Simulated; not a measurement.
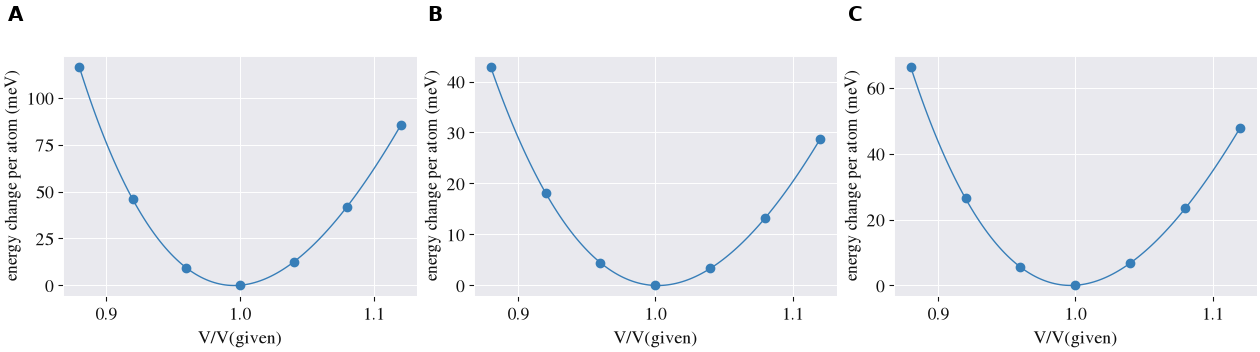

Each panel shows the energy change per atom against V/V(given) for one of these solids: Be, Pm-3m (No. 221), 10.3 Å³/atom; C, Im-3m (No. 229), 6.7 Å³/atom; Co, Pm-3m (No. 221), 11.9 Å³/atom.

Calculation: plane-wave DFT, scalar-relativistic PAW made under PBE with cores redone for the functional, no dispersion; the given relaxed cell is scaled uniformly, energy at zero smearing counts from the unscaled cell, pressure at the given Fermi-Dirac smearing is positive in compression. Level: PBE, no spin polarisation.

Which panel belongs to which solid?

Answer. A is Co (energy change per atom from 0 meV to 117 meV, V0 11.88 Å³/atom, B0 185 GPa); B is Be (energy change per atom from 0.00 meV to 42.93 meV, V0 10.28 Å³/atom, B0 75.6 GPa); C is C (energy change per atom from 0.00 meV to 66.40 meV, V0 6.669 Å³/atom, B0 186 GPa).

For Co, limits of the calculation: held non-magnetic: a magnetic state may lie lower.

Run times: 21 timed runs behind this (PBE equation of state) took 1.3 to 3.6 s of wall time each (median 2.1 s), on one thread of Intel Xeon Platinum 8259CL (Skylake/Cascade Lake). The hosts were shared with other jobs. The program was a development build.
